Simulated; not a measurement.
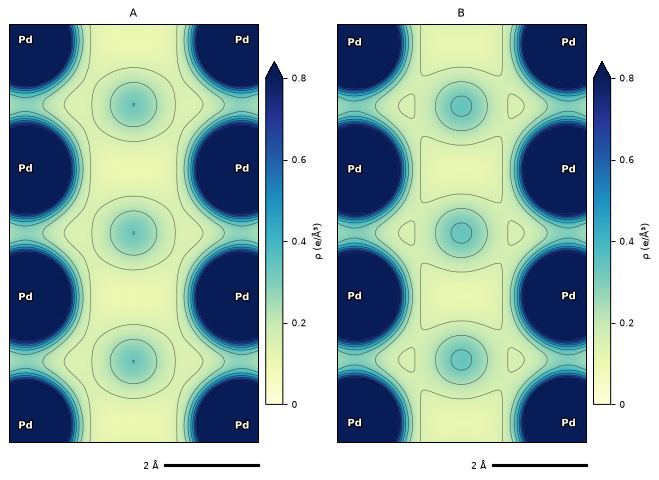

Pd. The valence pseudo-density of two cells that differ in size, on the (010) plane of each (indices in the axes of the calculation cell), at one length scale and on one colour scale: A has 17.4 Å³ an atom and B 16.8.

All numbers below come from DFT, RPBE, plane waves (420 eV) with PAW, scalar-relativistic.

The density is the valence pseudo-density of a PAW calculation; it isn't the true density close to the nuclei.

The larger cell:

```
CELL_PARAMETERS angstrom
4.66879 0.00000 0.00000
-2.33440 4.04329 0.00000
0.00000 0.00000 2.76911
ATOMIC_POSITIONS crystal
Pd 0.00000 0.00000 0.00000
Pd 0.33333 0.66667 0.50000
Pd 0.66667 0.33333 0.50000
```

The smaller cell: a = 4.610 Å, b = 4.610 Å, c = 2.734 Å, α = 90.00°, β = 90.00°, γ = 120.00°.

**What changes from the larger cell to the smaller?**

From the larger cell to the smaller, one Pd–Pd contact goes from 2.77 to 2.73 Å, and the density at its midpoint from 0.28 to 0.29 e/Å³; the pressure goes from −8 to −4.7 GPa.

Run times: two timed runs behind this (RPBE equation of state; inputs of 3 atoms) took 11 s of wall time each, on 2 threads (processor not recorded). The program was a development build.
